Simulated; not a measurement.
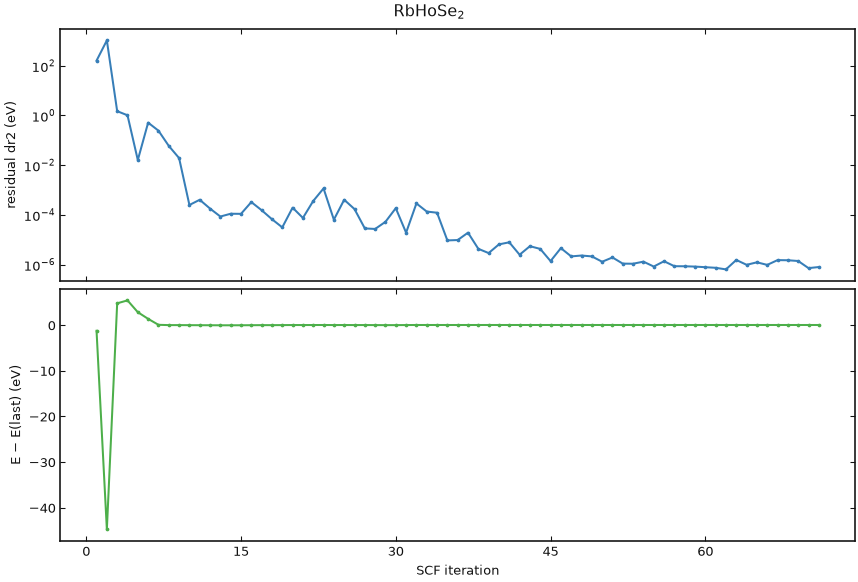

The plot shows the SCF iterations of a calculation: density residual dr2, Harris–Foulkes energy less its last value. The run starts from the density of an earlier run.

The run: RbHoSe$_{2}$ (R-3m, 4 atoms in the cell), by DFT PBE+U, spin-orbit coupling, plane waves, PAW; cutoff 420 eV, 6×6×6 k-mesh, Gaussian smearing of 0.05 eV, U = 4 eV on Ho f.

**Was self-consistency reached?**

It did not finish: the time limit cut it off after 71 iterations. After 5 sharp jumps up on the way, the residual stalls around 10⁻⁶ from about step 42 on. After iteration 71 the program gave up density mixing and went on by direct minimisation of the free energy. The program keeps the magnetisation out of the quasi-Newton mixer until iteration 5 and then restarts the mixer with it. From the first spectrum the program read the system as a metal and chose the Kerker preconditioner.

**What is the residual at the start and at the end?**

It starts near 200 and ends near 8 × 10⁻⁷ eV.

The PBE+U single point with spin-orbit coupling behind this (4 atoms in its input) was stopped at its time limit after 8 min of wall time on 4 threads of Arm Neoverse V1, with a peak memory of 2.5 GiB. The host was shared, so the time is rough. The program was a development build.
